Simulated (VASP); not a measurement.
**BaO: density, localisation and related maps**

Input file:

```
SYSTEM = BaO
PREC = Accurate ; ENCUT = 520
EDIFF = 1E-6 ; ISMEAR = -1
SIGMA = 0.05 ; LREAL = .False.
LASPH = .True. ; NELM = 100
ALGO = Normal ; ISIF = 2
LWAVE = .False. ; LCHARG = .True.
GGA = PE ; LHFCALC = .True.
AEXX = 0.25 ; PRECFOCK = Normal
LELF = .True. ; LVHAR = .True.
ISTART = 1
```

Launched as:

```sh
cat potpaw_PBE.64/Ba_sv/POTCAR potpaw_PBE.64/O/POTCAR > POTCAR
cp INCAR.step1 INCAR
mpirun -np 1 vasp_std > vasp.out
cp INCAR.step2 INCAR
mpirun -np 1 vasp_std > vasp.out
```

Below, planes, directions and counts refer to the conventional cell (a = 5.52 Å, b = 5.52 Å, c = 5.52 Å, α = 90.00°, β = 90.00°, γ = 90.00°).

Space group Fm-3m.

These are results of Kohn-Sham DFT of a periodic cell, PBE0, VASP PAW PBE potentials, recommended (VASP), not measurements.

In a PAW calculation such maps are meaningful between the atoms, not at the nuclei.

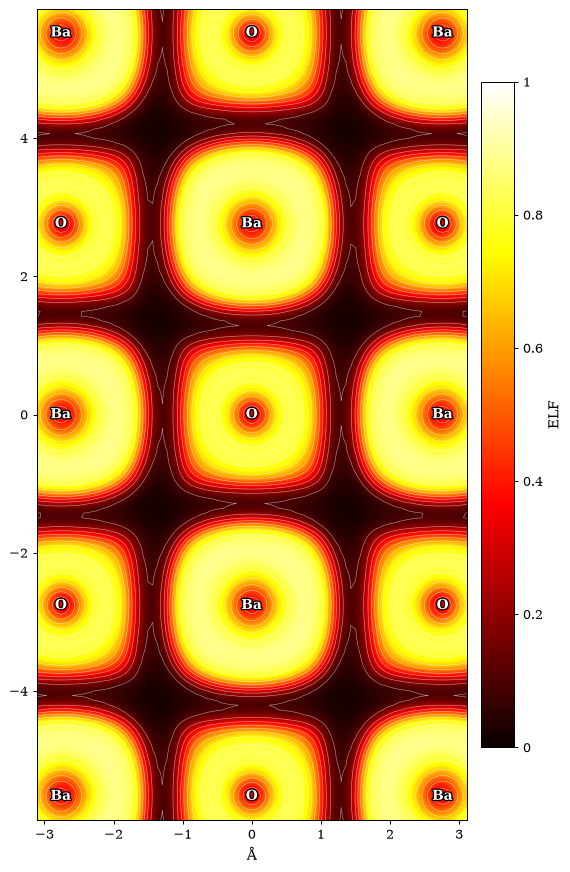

Figure 1. ELF on the (010) plane of the conventional cell.

Question: What do the fields say about this system?

Answer:
- Atoms in the plane: Ba and O.
- Ba–O (2.76 Å): the ELF is about 0.15 at the midpoint: a largely ionic contact.
- The features right at Ba lie inside the PAW spheres, where the map follows smoothed inner orbitals and isn't to be read closely.

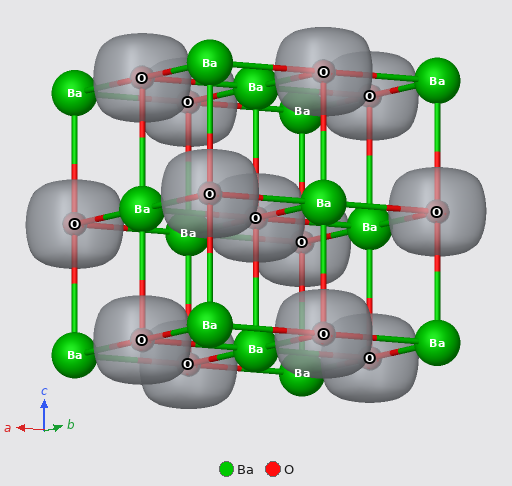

Figure 2. Isosurface of the ELF at 0.6 (grey), seen at an oblique angle. Only the valence region is drawn (cores and ρ < 0.01 e/Å³ removed). Sticks mark near contacts.

Question: Describe the localisation domains.

Answer: At this value the surface marks out four regions wrapped around O (the valence shell of each), counted in one cell of 8 atoms. Regions shared between cells count once.

Question: Does the calculation give a band gap?

Answer: It is gapped, with a Kohn–Sham gap of 3.9 eV on the k-point mesh, an upper bound to the gap of this method.

Timing: the PBE0 single point behind this (2 atoms in its input) took 73 min of wall time on one MPI rank of Intel Xeon Platinum 8559C (Emerald Rapids). The host was shared with other jobs, which can slow a run.
